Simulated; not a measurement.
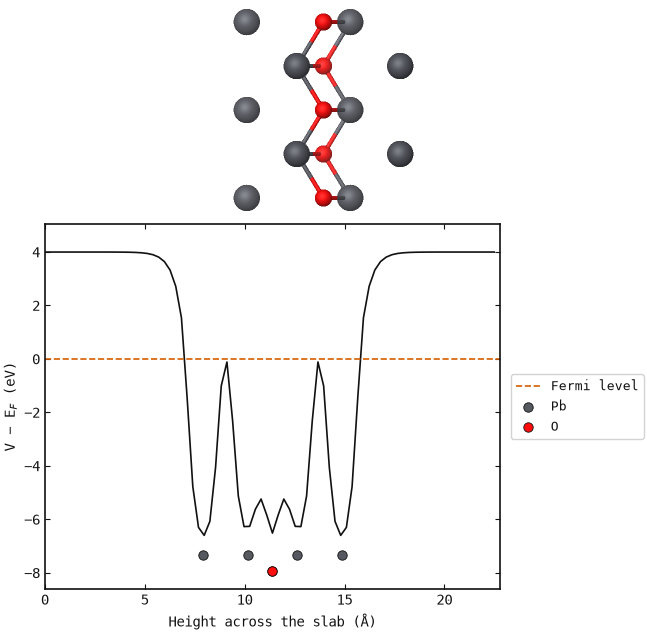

Plane-averaged electrostatic potential energy of an electron across the slab; circles at the bottom mark the heights of the atoms (positions after relaxation). The structure is drawn too. System: a (001) slab cut from PbO (P4/nmm), of composition Pb$_{2}$O (not the bulk's), ended by Pb planes, 6 atoms in the cell. Computed with an electronic-structure code: DFT PBEsol, scalar-relativistic, plane waves, PAW, no spin polarisation, 7×7×1 k mesh, 420 eV cutoff, Gaussian smearing of 0.05 eV.

The work function is 4.00 eV, the same on both faces. The two vacuum levels agree, so the slab has no net dipole along its normal. The outermost atoms are 7.0 Å apart, which leaves 15.8 Å of vacuum in a cell 22.8 Å high.

Spin-orbit coupling is left out, which matters for Pb.

Time and hardware: the PBEsol relaxation behind this (6 atoms in its input) needed 55 s of wall time on 2 threads of Arm Neoverse V1, with a peak memory of 0.56 GiB. The host was shared, and the program was a development build.
